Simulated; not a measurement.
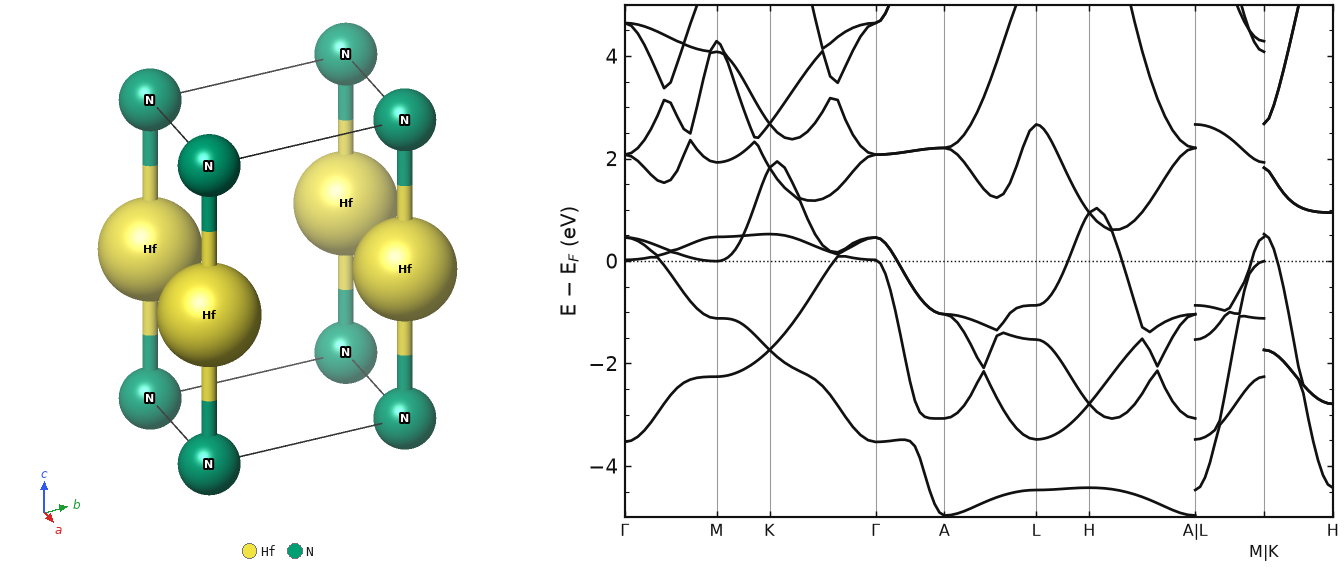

Band structure, beside the structure. Energies are counted from the Fermi level.

Structure: HfN, space group P6/mmm (No. 191), 2 atoms in the cell; a = 3.433 Å, c = 3.970 Å (hexagonal axes).

r2SCAN, built-in PAW, no spin polarisation, no spin-orbit coupling, 9×9×7 k mesh, 500 eV cutoff, Fermi-Dirac smearing of 0.05 eV.

Q: Metal, semiconductor or insulator?

A: A metal: bands cross the Fermi level along this path.

Spin-orbit coupling is left out, which matters for Hf. The PAW data sets were made with another functional. The usual form of HfN is rocksalt.

Time and hardware: the r2SCAN band structure behind this took 5.6 s of wall time on 2 threads of Arm Neoverse V1. Shared host; development build.
